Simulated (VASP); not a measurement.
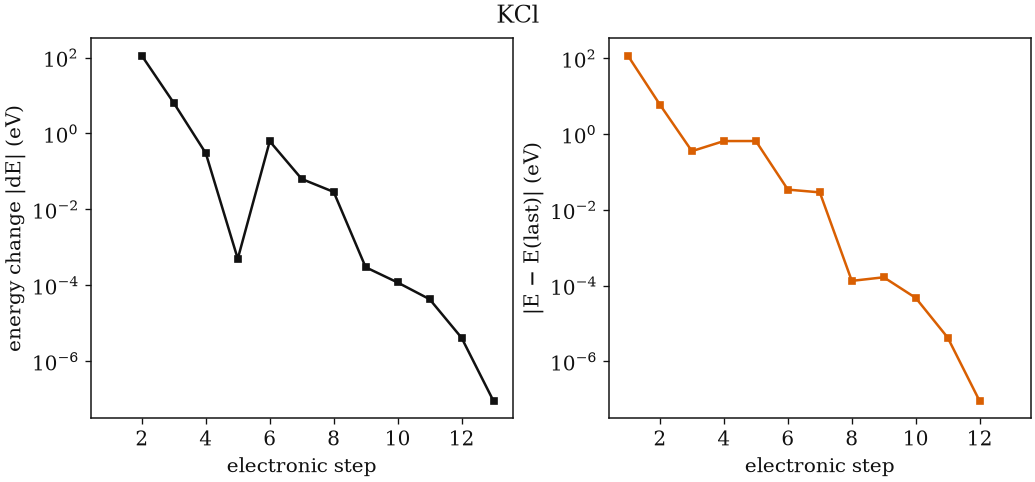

The plot shows the electronic steps of a calculation: energy change |dE|, distance of the free energy from its last value.

KCl (2 atoms in the cell), run with VASP.

INCAR
```
ENCUT = 520.000000
SIGMA = 0.020000
EDIFF = 1.00e-07
GGA = PE
PREC = Accurate
IBRION = -1
ISIF = 2
ISMEAR = -1
NBANDS = 15
NSW = 0
LASPH = .TRUE.
LCHARG = .FALSE.
LWAVE = .FALSE.
LREAL = .FALSE.
NELM = 82
```

KPOINTS
```
KPOINTS created by Atomic Simulation Environment
0
Gamma
1 1 1
0 0 0
```

POSCAR
```
K  Cl
 1.0000000000000000
    -0.0233818855000000    3.4839009448999998    3.4839009448999998
     3.4839009448999998   -0.0233818855000000    3.4839009448999998
     3.4839009448999998    3.4839009448999998   -0.0233818855000000
 K   Cl
   1   1
Cartesian
 -0.0055528556104242 -0.0055528556104242 -0.0055528556104242
  1.7416578566854239  1.7416578566854239  1.7416578566854242
```

**Did the calculation converge?**

Converged, in 13 steps. The energy change comes down, with one marked jump up, by about 3 orders of magnitude, at step 6. The jump at step 6 comes where the charge density, held fixed for the first 5 steps, starts to be updated.

**Is anything amiss with this input?**

The input holds a fault (one k point for a small cell). The SCF closed all the same, which doesn't make the results meaningful for the real system.

Cost: the VASP run behind this (2 atoms in its input) needed 8.3 s on one MPI rank of Intel Xeon Platinum 8488C. Command: `mpirun -np 1 vasp_std`. The host was shared with other jobs, which can slow a run.
